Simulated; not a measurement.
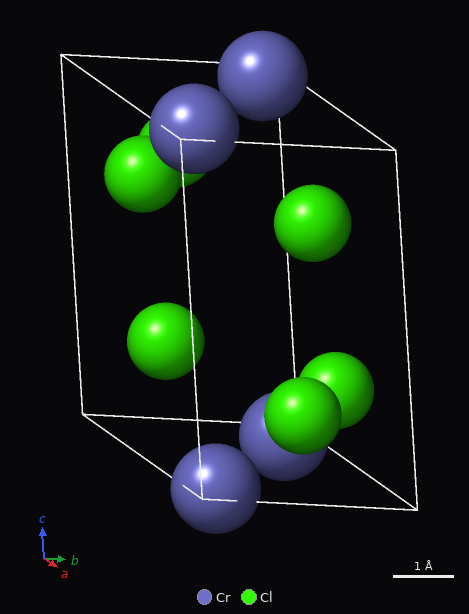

This spheres-only model is shown slightly off an axis. The wireframe shows the cell (the run's own, in a reduced setting).

```yaml
crystal:
  lattice:
    - [2.97323, 4.75609, 0.00000]
    - [2.97323, -4.75609, 0.00000]
    - [-1.91409, 0.00000, -5.84525]
  atoms:
    - { symbol: Cr, position: [0.14170, 0.85830, 0.00000] }
    - { symbol: Cr, position: [0.85830, 0.14170, 0.00000] }
    - { symbol: Cl, position: [0.44900, 0.10900, 0.77700] }
    - { symbol: Cl, position: [0.89100, 0.55100, 0.22300] }
    - { symbol: Cl, position: [0.55100, 0.89100, 0.22300] }
    - { symbol: Cl, position: [0.10900, 0.44900, 0.77700] }
    - { symbol: Cl, position: [0.73400, 0.73400, 0.72600] }
    - { symbol: Cl, position: [0.26600, 0.26600, 0.27400] }
```

The calculation: DFT, PAW plane waves, LDA+U, spin-orbit, with plane-wave cutoff 420 eV, k-points about 0.36 Å⁻¹ apart, Fermi-Dirac smearing of 0.1 eV, U = 3.93 eV and J = 0.65 eV on Cr d, spinor wavefunctions. The state is antiferromagnetic.

### Give the Bader charge of each element.

Cr +1.45 e; Cl -0.48 e.

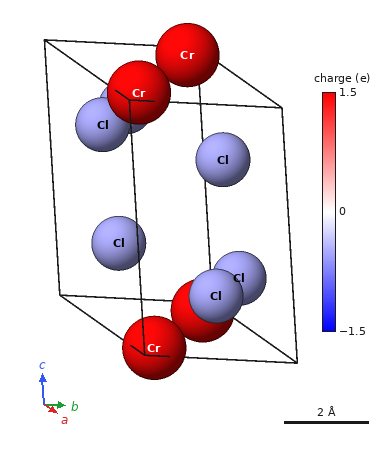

The atoms coloured by those charges.

Note that this is a generated cell, made by putting these elements into a known structure type (the compound may or may not exist in this form), and that it hasn't been relaxed. A calculation with the program used it as input.

At this level of theory the cell isn't at rest (stretched, at -4 GPa and force components up to 2.4 eV/Å), so its distances can differ from those at equilibrium, the more so the softer the solid, and its magnetic state may change on relaxation.

The run behind this (8 atoms in its input) took 64 s of wall time on 4 threads (processor not recorded). The program was a development build.
